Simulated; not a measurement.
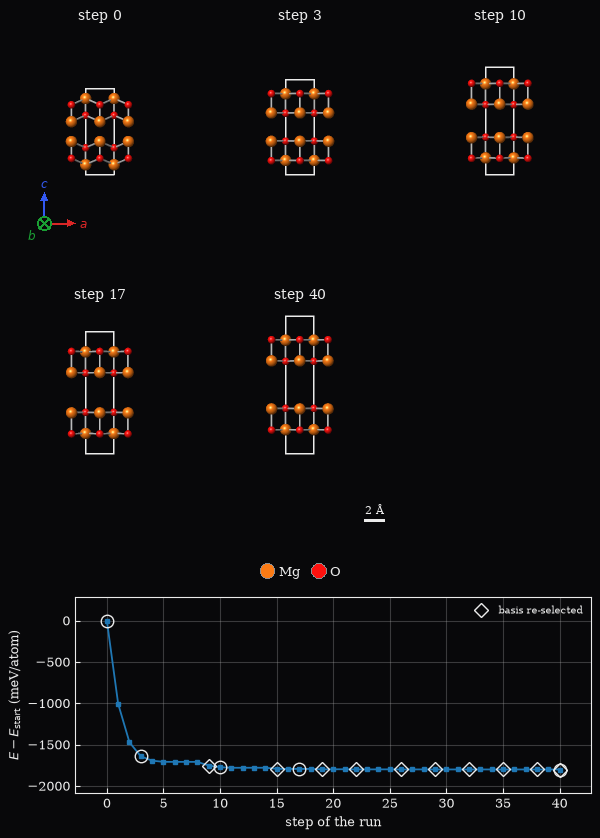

Frames of a relaxation of solid MgO (built on the HgF-139 type type), marked on the history of the run. The picture is a ball-and-stick view of the conventional cell (2 times the calculation's cell), seen along the b axis. Lengths and directions refer to the drawn axes.

These are results of DFT, PBEsol, plane waves, PAW, not measurements.

Input file:
```yaml
crystal:
  lattice:
    - [-1.45096148, 1.45096148, 4.38010368]
    - [1.45096148, -1.45096148, 4.38010368]
    - [1.45096148, 1.45096148, -4.38010368]
  atoms:
    - { symbol: Mg, position: [0.88451596, 0.88451596, 0.0] }
    - { symbol: Mg, position: [0.11548404, 0.11548404, 0.0] }
    - { symbol: O, position: [0.6881518, 0.6881518, 0.0] }
    - { symbol: O, position: [0.3118482, 0.3118482, 0.0] }
kpoints:
  mp_grid: { grid: [10, 10, 10] }
hamiltonian:
  xc: pbesol
scf:
  occupations: { method: fermi_dirac, width: 0.03 }
relax:
  f_tol: 0.01
  cell: {}
  max_steps: 120
```

Command:
```bash
dft run input.yaml --threads 2 --pin off --max-ram 2211MiB --backend cpu --events-out ev --progress --plain --runs-dir out
```

Question: What happens along the run?

Answer: Over 30 accepted moves (40 points after the start) the energy falls by 1801 meV per atom. Largest force component: 10 eV/Å at the start, 0.00066 eV/Å at the end. Pressure: 42.55 GPa at the start and 0.01 GPa at the end. At 10 points the geometry stayed and the basis and grid were re-selected for the new cell (energy shift of 44.8 meV per atom at most each time). The largest moves relative to the cell, 0.83 Å, are those of Mg1 and Mg2. Mg1 goes along −c. By element the largest moves are Mg 0.83 Å, O 0.24 Å. The volume changes by +57.0 %, with a = b 2.902 → 2.876 Å (−0.9 %), c 8.760 → 13.999 Å (+59.8 %). Near-neighbour distances that change, for instance: Mg1–Mg2 2.023 → 4.894 Å, Mg1–O3 1.720 → 2.156 Å, Mg1–O4 2.148 → 2.035 Å. Bond angles that change, for instance: O3–Mg2–O3 145.5° → 177.1°, Mg2–O3–Mg2 145.5° → 177.1°, O3–Mg2–O4 72.8° → 91.4°. The space group stays I4/mmm (No. 139). Energy changes below include the shifts from bases selected anew. From step 0 to 3: O atoms move most (0.40 Å), volume +11.5 %, energy −1642 meV per atom. From step 3 to 10: Mg atoms move most (0.07 Å), volume +9.8 %, energy −131 meV per atom. From step 10 to 17: O atoms move most (0.13 Å), volume +13.8 %, energy −21.1 meV per atom. From step 17 to 40: Mg and O atoms move most (0.13 Å), volume +12.7 %, energy −7.0 meV per atom.

Limits of the set-up: without a dispersion correction the spacing of layers or molecules that only dispersion holds together is unreliable.

Timing: a run of the PBEsol relaxation behind this (4 atoms in its input) took 2.4 min on 2 threads of Intel Xeon Platinum 8259CL (Skylake/Cascade Lake), with a peak memory of 0.47 GiB. The host was shared with other jobs. The program was a development build.
